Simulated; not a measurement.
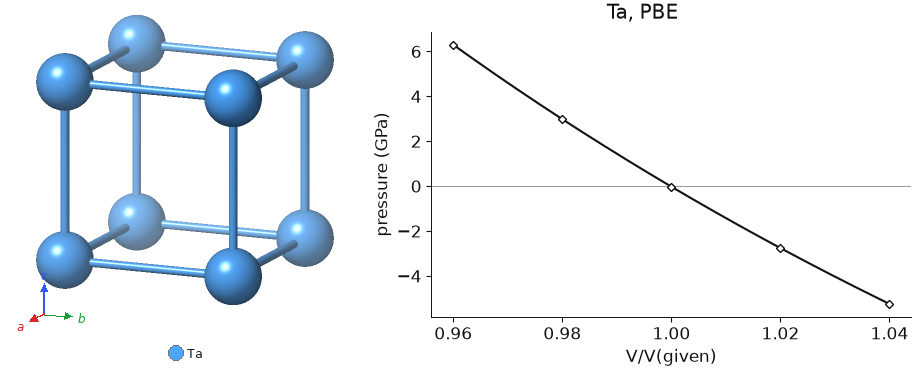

Computed with an electronic-structure code: periodic Kohn-Sham DFT of a crystal at fixed atoms, scaled to the stated factor times the given cell; pressure positive in compression. Level: PBE.

method frozen-core PAW; relativity scalar; k mesh 13×13×13; occupations Fermi–Dirac; smearing width 0.03 eV; wave cutoff 420 eV; PAW set soft_2.

Cell as given: a = 2.742 Å, b = 2.742 Å, c = 2.742 Å, α = 90.00°, β = 90.00°, γ = 90.00°; 1 atom.

Pressure against V/V(given) for Ta, space group Pm-3m (No. 221). The conventional cell is drawn beside the plot.

V(given) is 20.61 Å³/atom.

The pressure falls from 6.3 GPa at V/V(given) 0.96 to −5.2 GPa at 1.04, and changes sign near 1.00. The volume at zero pressure from a fit of the pressures is 20.6 Å³/atom. The bulk modulus from that fit is 144 GPa.

Note: no spin-orbit coupling on heavy atoms.

Cost: 5 timed runs behind this took 2.4 to 8 s of wall time each (median 2.4 s), on one thread (processor not recorded). The program was a development build.
